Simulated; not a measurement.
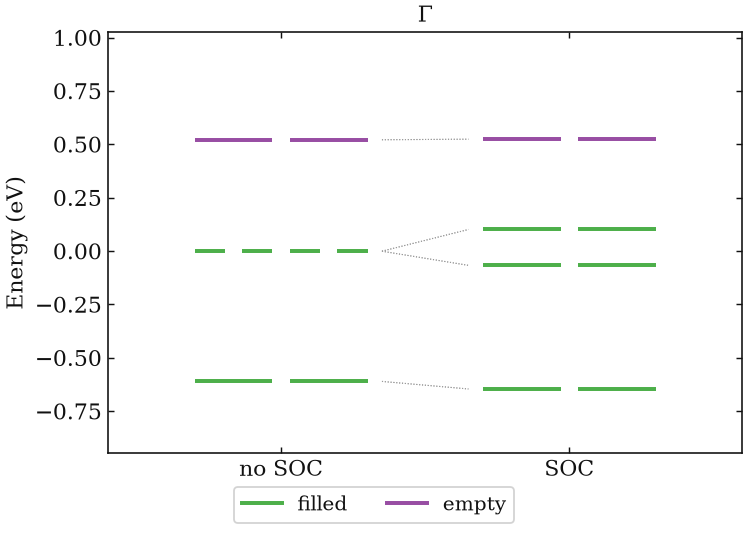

Levels at Γ, each bar one state with spin counted. Zero is the valence top without spin-orbit coupling, and the two sets are aligned on the mean of the six top valence states at Γ.

System: Ge (diamond type before straining), space group R-3m (No. 166), 2 atoms in the primitive cell, relaxed with r2SCAN, then under −4 % epitaxial 111 strain; a = 3.851 Å, c = 9.970 Å (hexagonal axes). Run without spin-orbit coupling: r2SCAN, built-in PAW set, 8×8×8 k mesh, 500 eV cutoff, Fermi-Dirac smearing of 0.02 eV. Run with it: r2SCAN, built-in PAW set, 8×8×8 k mesh, 500 eV cutoff, Fermi-Dirac smearing of 0.02 eV. Neither carries moments.

Q: How does spin-orbit coupling change the valence top at Γ?

A: Without it a twofold level lies 0.610 eV above a single one. The coupling mixes them into three pairs, the lower two 0.168 and 0.747 eV under the top one.

Q: What happens to the direct gaps?

A: The vertical gap goes from 0.52 to 0.42 eV at Γ.

Q: And the smallest gap over all k points computed?

A: It narrows from 0.22 eV (valence top at Γ, conduction bottom at (0, 0, −0.5) in reduced coordinates) to 0.12 eV.

The PAW data sets were made with another functional. LDA, GGA and most meta-GGA functionals understate gaps. The cell was built by a generator and needn't be a form met in nature.

Of two timed runs behind this (inputs of 2 atoms), the shorter needed 2.8 s of wall time and the longer 16 s, on 2 threads of AMD EPYC 7R13 (Zen 3), plus one NVIDIA H100 GPU for one of the runs. For example: r2SCAN single point, 2.8 s on 2 threads. The hosts were shared with other jobs. The program was a development build.
